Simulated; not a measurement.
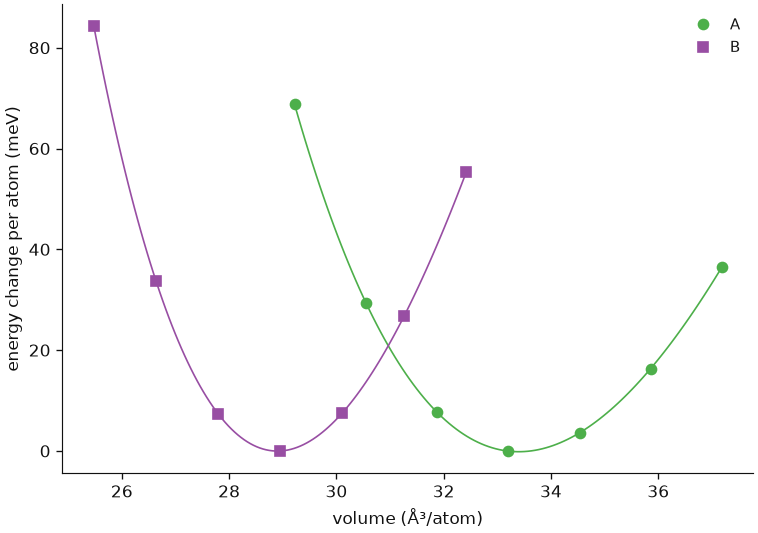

The figure compares two calculations of the energy against volume, each curve from its own zero. The first is for Pb, space group Im-3m (No. 229).

The cell holds 1 atom.

Computed with an electronic-structure code: plane-wave DFT, scalar-relativistic PAW made under PBE with cores redone for the functional, no dispersion; the given relaxed cell is scaled uniformly, energy at zero smearing counts from the unscaled cell, pressure at the given Fermi-Dirac smearing is positive in compression. Level: RPBE, no spin polarisation.

- wave cutoff: 420 eV
- smearing width: 0.1 eV
- k mesh: 12×12×12

In the second, the level changes from RPBE to LDA, each curve being scaled from that level's own relaxed cell. The second calculation uses k mesh 13×13×13.

Q: Which of A and B is the second calculation, and what did the change do?

A: B. The equilibrium volume falls from 33.40 to 28.90 Å³/atom (−13 %) and the bulk modulus rises from 33.2 to 51.9 GPa (+56 %). As usual, the local density approximation binds more tightly than this gradient-corrected functional.

V0 and the bulk modulus come from third-order Birch–Murnaghan fits.

Cost: 14 timed runs behind this needed 0.64 to 1.2 s of wall time each (median 0.83 s), on 2 threads (processor not recorded). The program was a development build.
